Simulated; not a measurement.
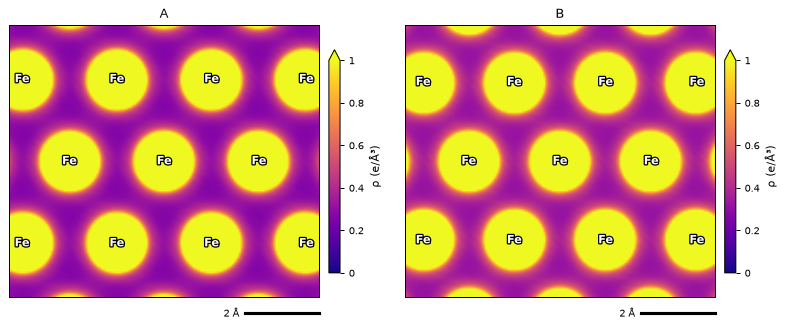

Fe. The valence charge density (pseudo) of two cells that differ in size, on the (001) plane of each (indices in the axes of the calculation cell), at one length scale and on one colour scale: A has 11.7 Å³ an atom and B 10.4.

These are results of DFT, revPBE, plane waves (420 eV) with PAW, scalar-relativistic, not measurements.

Core electrons are frozen (PAW), and the valence fields are smoothed inside the atomic spheres.

The larger cell:

```yaml
crystal:
  lattice:
    - [2.55832, 0.00000, 0.00000]
    - [-1.27916, 2.21557, 0.00000]
    - [0.00000, 0.00000, 8.23532]
  atoms:
    - { symbol: Fe, position: [0.00000, 0.00000, 0.00000] }
    - { symbol: Fe, position: [0.00000, 0.00000, 0.50000] }
    - { symbol: Fe, position: [0.33333, 0.66667, 0.25000] }
    - { symbol: Fe, position: [0.66667, 0.33333, 0.75000] }
```

The smaller cell: a = 2.463 Å, b = 2.463 Å, c = 7.930 Å, α = 90.00°, β = 90.00°, γ = 120.00°.

What does the compression do to the bonding and the properties?

From the larger cell to the smaller, one Fe–Fe contact goes from 2.56 to 2.46 Å, and the density at its midpoint from 0.32 to 0.38 e/Å³.

Run times: of two timed runs behind this (inputs of 4 atoms), the shorter took 7.1 s of wall time and the longer 8.7 s, on 2 threads of Arm Neoverse V2. For example: revPBE equation of state, 7.1 s. The hosts were shared with other jobs. The program was a development build.
